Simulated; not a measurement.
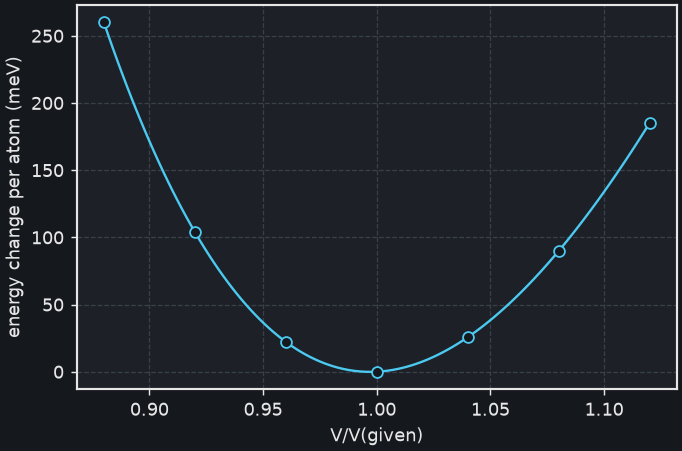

The plot gives the computed energy change per atom against V/V(given).

Computed with an electronic-structure code: plane-wave DFT, scalar-relativistic PAW made under PBE with cores redone for the functional, no dispersion; the given relaxed cell is scaled uniformly, energy at zero smearing counts from the unscaled cell, pressure at the given Fermi-Dirac smearing is positive in compression. Level: LDA, no spin polarisation.

### For which of these solids was it computed?
A. Cu, Fd-3m (No. 227), 17.1 Å³/atom
B. Ta, Pm-3m (No. 221), 19.3 Å³/atom
C. Re, Pm-3m (No. 221), 16.4 Å³/atom

C, Re: energy change per atom from 0 meV to 260 meV, V0 16.33 Å³/atom, B0 295 GPa. The others give: Ta, energy change per atom from 0 meV to 170 meV, V0 19.28 Å³/atom, B0 166 GPa; Cu, energy change per atom from 0.00 meV to 76.46 meV, V0 17.05 Å³/atom, B0 78.3 GPa.

Cost: 21 timed runs behind this needed 0.65 to 2.3 s of wall time each (median 0.96 s), on 2 threads of Arm Neoverse V1 (where recorded). Some hosts were shared with other jobs. The program was a development build.
